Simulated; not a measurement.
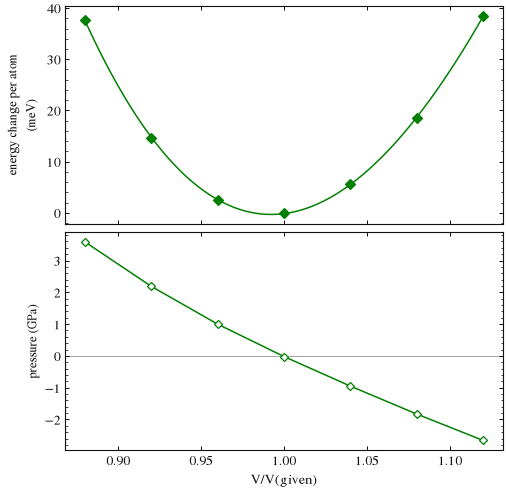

Caption: Energy change per atom and pressure against V/V(given) for Hf, space group Fd-3m (No. 227).

V(given) is 33.85 Å³/atom; the printed pressures vanish at a volume slightly off the minimum of the energy fit, as a finite basis (Pulay stress) and smearing make them.

A third-order Birch–Murnaghan fit gives V0 = 33.59 Å³/atom, B0 = 25.3 GPa. The energy change per atom is 37.69 meV at V/V(given) 0.88 and 38.49 meV at 1.12; the lowest computed point is at V/V(given) 1.00 (0.00 meV). The pressure falls from 3.59 GPa at V/V(given) 0.88 to −2.66 GPa at 1.12, and changes sign near 1.00.

Calculation: plane-wave DFT, scalar-relativistic PAW made under PBE with cores redone for the functional, no dispersion; the given relaxed cell is scaled uniformly, energy at zero smearing counts from the unscaled cell, pressure at the given Fermi-Dirac smearing is positive in compression. Level: r2SCAN, no spin polarisation.

| setting | value |
| --- | --- |
| wave cutoff | 500 eV |
| smearing width | 0.1 eV |
| k mesh | 10×10×10 |

Cell as given: a = 4.575 Å, b = 4.575 Å, c = 4.575 Å, α = 60.00°, β = 60.00°, γ = 60.00°; 2 atoms.

Timing: 7 timed runs behind this (r2SCAN equation of state; inputs of 2 atoms) took 16 to 28 s of wall time each (median 21 s), on one thread of Intel Xeon Platinum 8259CL (Skylake/Cascade Lake). The hosts were shared with other jobs. The program was a development build.
